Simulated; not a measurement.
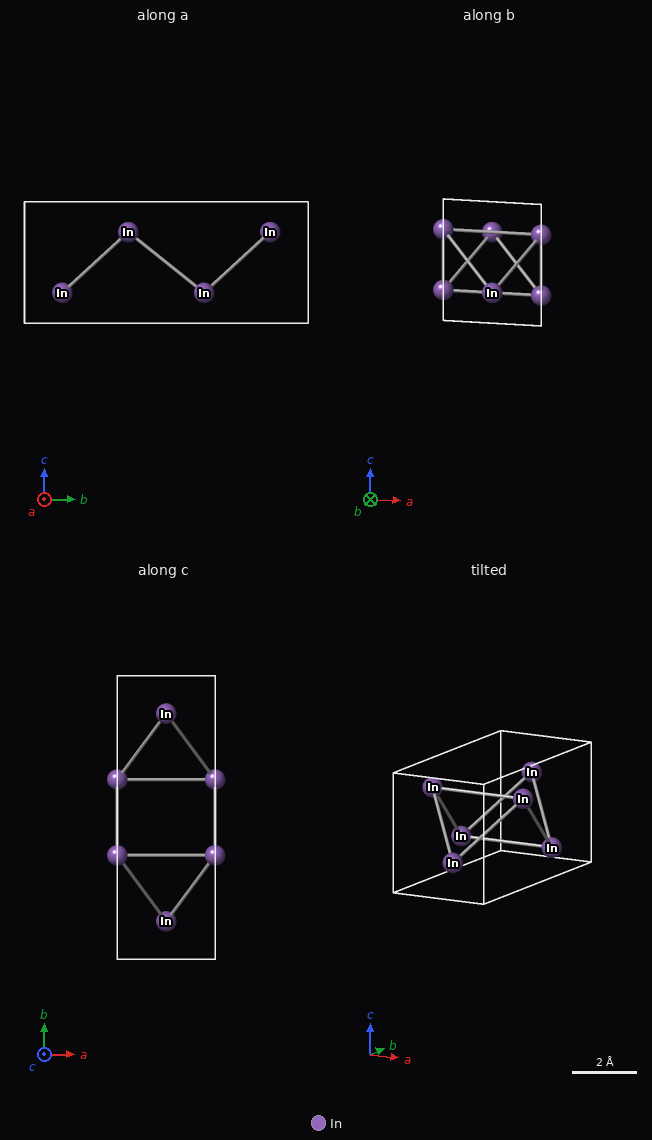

The figure gives a ball-and-stick picture of the atoms, viewed along the a axis, along the b axis, along the c axis and slightly off an axis. The edges of the conventional unit cell are marked.

Lattice parameters: a = 3.1098 Å, b = 9.0024 Å, c = 3.8556 Å, α = 90.000°, β = 93.258°, γ = 90.000°.

Write down what is shown as a CIF with its space group and independent sites, with free fractional coordinates to two decimals.

```cif
data_structure
_symmetry_space_group_name_H-M 'C 2/c'
_symmetry_Int_Tables_number 15
_cell_length_a 3.1098
_cell_length_b 9.0024
_cell_length_c 3.8556
_cell_angle_alpha 90.000
_cell_angle_beta 93.258
_cell_angle_gamma 90.000
_cell_volume 107.77
loop_
_atom_site_label
_atom_site_type_symbol
_atom_site_symmetry_multiplicity
_atom_site_Wyckoff_symbol
_atom_site_fract_x
_atom_site_fract_y
_atom_site_fract_z
_atom_site_occupancy
In1 In 4 e 0.50 0.87 0.75 1
```

Provenance: a structure type filled with this element by a generator (whether the element takes this form wasn't checked). Earlier steps of the study may have refined or changed the cell and positions. It was run through an electronic-structure code as a DFT input.

Time and hardware: the run behind this (2 atoms in its input) took 3.6 min of wall time on one thread of Intel Xeon Platinum 8259CL (Skylake/Cascade Lake). Command: `dft run input.yaml --threads 1 --pin off --max-ram 3584MiB --backend cpu --events-out ev --progress --plain --runs-dir out`. The host was shared with other jobs. The program was a development build.
